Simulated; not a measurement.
**LaSe2: density, localisation and related maps**

Input file:

```
crystal:
  lattice:
    - [0.0, 3.571585214, 3.571585214]
    - [3.571585214, 0.0, 3.571585214]
    - [3.571585214, 3.571585214, 0.0]
  atoms:
    - { symbol: La, position: [0.0, 0.0, 0.0] }
    - { symbol: Se, position: [0.2611995088, 0.2388004912, 0.2611995088] }
    - { symbol: Se, position: [0.75, 0.75, 0.75] }
basis:
  ecutwfc: 420
  ecutrho_ratio: 4
kpoints:
  mp_grid: { grid: [8, 8, 8] }
hamiltonian:
  xc: pbe
scf:
  occupations: { method: gaussian, width: 0.05 }
output:
  forces: true
  stress: true
  eigenvalues: true
  write_density: true
  write_potential: true
  elf: true
  volumetric_format: npy
```

Command:

```sh
dft run input.yaml --threads 2 --pin off --max-ram 2662MiB --backend cpu --events-out ev --progress --plain --runs-dir out
```

Below, planes, directions and counts refer to the conventional cell (a = 5.05 Å, b = 5.05 Å, c = 7.14 Å, α = 90.00°, β = 90.00°, γ = 90.00°).

Space group Imm2; started from the fluorite prototype, which need not be the ambient phase; changed on purpose from its base cell (atom 2 (Se) moved 0.08 A along y); computed without spin polarisation.

Theory: DFT PBE, scalar-relativistic, plane waves, PAW.

In a PAW calculation such maps are meaningful between the atoms, not at the nuclei.

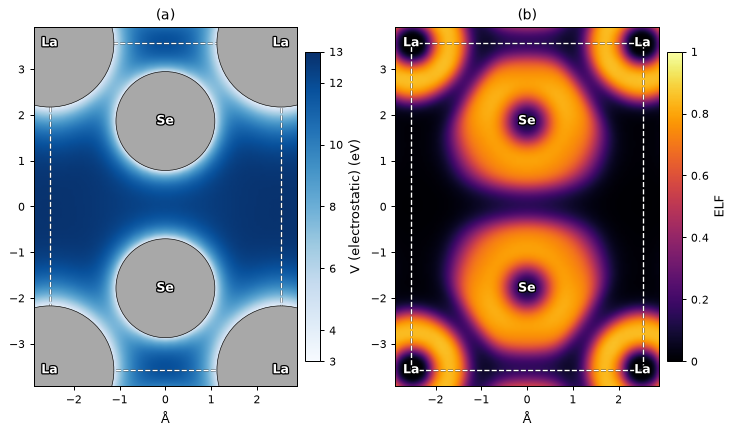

Figure 1. (a) electrostatic potential (local pseudopotential plus Hartree) felt by an electron; (b) electron localisation function on the (010) plane of the conventional cell. Grey discs cover the atomic cores in the potential map.

**Interpret the plot.**

- The plane passes through La and Se nuclei.
- La–Se (3.05 Å): the ELF is about 0.25 at the midpoint: no shared electron pair shows on this line.
- La–Se (3.09 Å): the ELF is about 0.25 at the midpoint; no shared electron pair shows on this line.
- The features right at La lie inside the PAW spheres, where the map follows smoothed inner orbitals and isn't to be read closely.
- Outside the cores the potential energy rises away from the atoms and is highest about 3.0 Å from the nearest atoms; its zero is arbitrary.

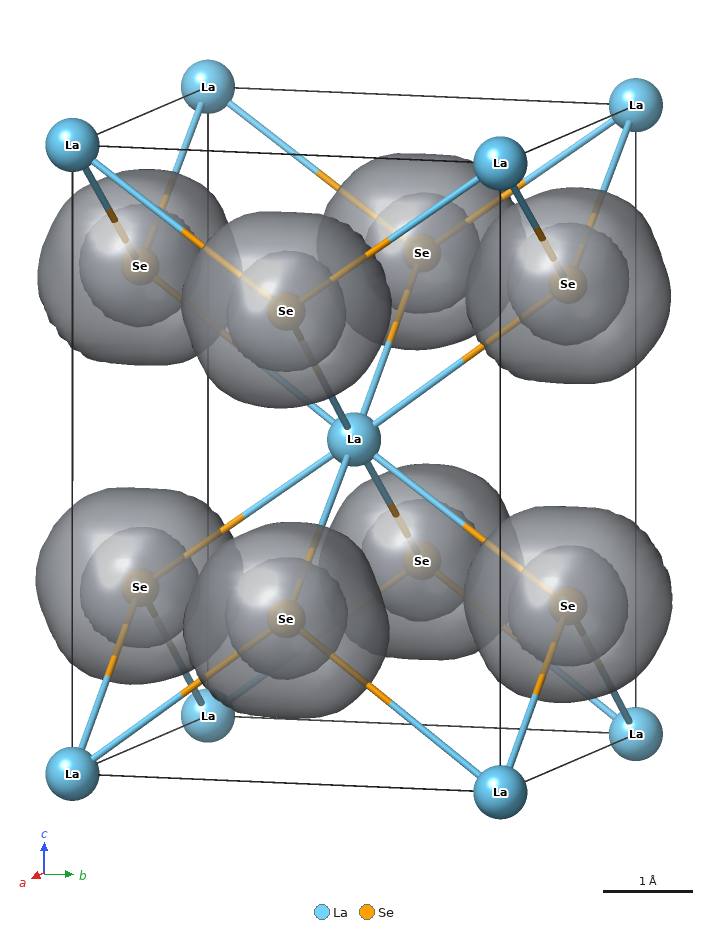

Figure 2. Isosurface of the electron localisation function at 0.75 (grey), seen slightly off an axis. Only the valence region is drawn (cores and ρ < 0.01 e/Å³ removed). Sticks mark near contacts.

**Describe the localisation domains.**

The surface consists of four regions wrapped around Se (the valence shell of each), counted in one cell of 6 atoms. Regions shared between cells count once.

**Does the calculation give a band gap?**

It has no gap at the Fermi level at this level of theory.

Timing: the PBE single point behind this (3 atoms in its input) took 18 s of wall time on 2 threads of Arm Neoverse V1, with a peak memory of 0.46 GiB. The host was shared, so the time is rough. The program was a development build.
